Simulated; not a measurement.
## Electronic structure of PtS in real space

The calculation's input:

```
crystal:
  lattice:
    - [0.0, 2.7081374049, 2.7081374049]
    - [2.7081374049, 0.0, 2.7081374049]
    - [5.4162748098, 5.4162748098, 0.0]
  atoms:
    - { symbol: Pt, position: [0.0, 0.0, 0.0], spin: 2.0 }
    - { symbol: S, position: [0.25, 0.25, 0.125] }
    - { symbol: Pt, position: [0.0, 0.0, 0.5], spin: -2.0 }
    - { symbol: S, position: [0.25, 0.25, 0.625] }
basis:
  ecutwfc: 420
  ecutrho_ratio: 4
kpoints:
  mp_grid: { grid: [10, 10, 5] }
hamiltonian:
  xc: pbe
scf:
  occupations: { method: gaussian, width: 0.05 }
output:
  forces: true
  stress: true
  eigenvalues: true
  populations: true
  write_density: true
  write_potential: true
  elf: true
  volumetric_format: npy
magnetization:
  spin_polarized: true
```

Command:

```sh
dft run input.yaml --threads 2 --pin off --max-ram 2662MiB --backend cpu --events-out ev --progress --plain --runs-dir out
```

Space group F-43m (the run itself found R3m); started from the zincblende prototype, which need not be the ambient phase; the program warned that a starting moment wasn't kept; spin-polarised, but the moments vanished.

All numbers below come from DFT PBE, scalar-relativistic, plane waves, PAW.

The density is the valence pseudo-density of a PAW calculation; it isn't the true density close to the nuclei.

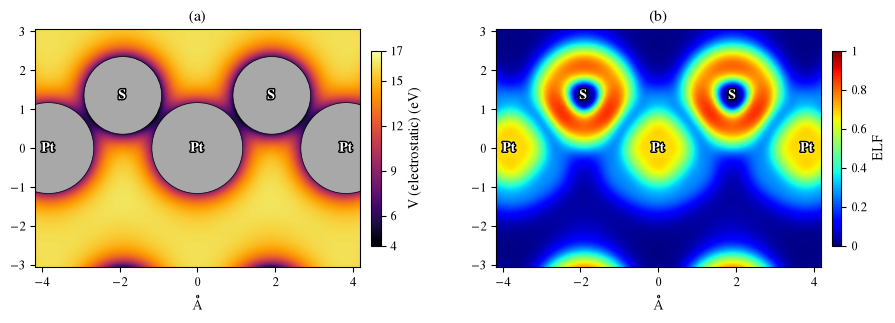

Figure 1. (a) electrostatic potential energy of an electron; (b) ELF on the (11̄0) plane of the calculation cell. Grey discs cover the atomic cores in the potential map.

Question: Describe what can be read from this map.

Answer: The section cuts through Pt and S sites. Pt–S (2.35 Å): the ELF peaks at about 0.85 in the valence shell of S, 0.7 Å from its nucleus, and is about 0.40 at the midpoint. The features right at Pt lie inside the PAW spheres, where the map follows smoothed inner orbitals and isn't to be read closely. Outside the cores the potential energy rises away from the atoms and is highest about 2.3 Å from the nearest atoms; its zero is arbitrary.

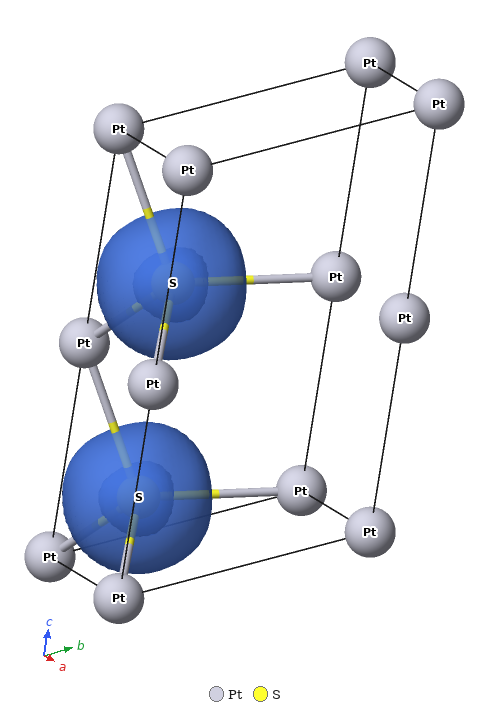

Figure 2. Isosurface of the ELF at 0.65 (blue), seen slightly off an axis. Core shells and regions of very low density are left out. Sticks mark near contacts.

Question: Identify the bonds, lone pairs and shells in this picture.

Answer: At this value the surface marks out two regions wrapped around S (the valence shell of each), counted in one cell of 4 atoms. Any copies at cell faces, edges or corners count once.

Question: Does the calculation give a band gap?

Answer: It has no gap at the Fermi level in this calculation; for some compounds with open d or f shells that is a failure of the functional, or of the magnetic order tried, and not a property.

The PBE single point behind this (4 atoms in its input) took 26 s (wall time) on 2 threads of Arm Neoverse V2, with a peak memory of 0.53 GiB. The host was shared, and the program was a development build.
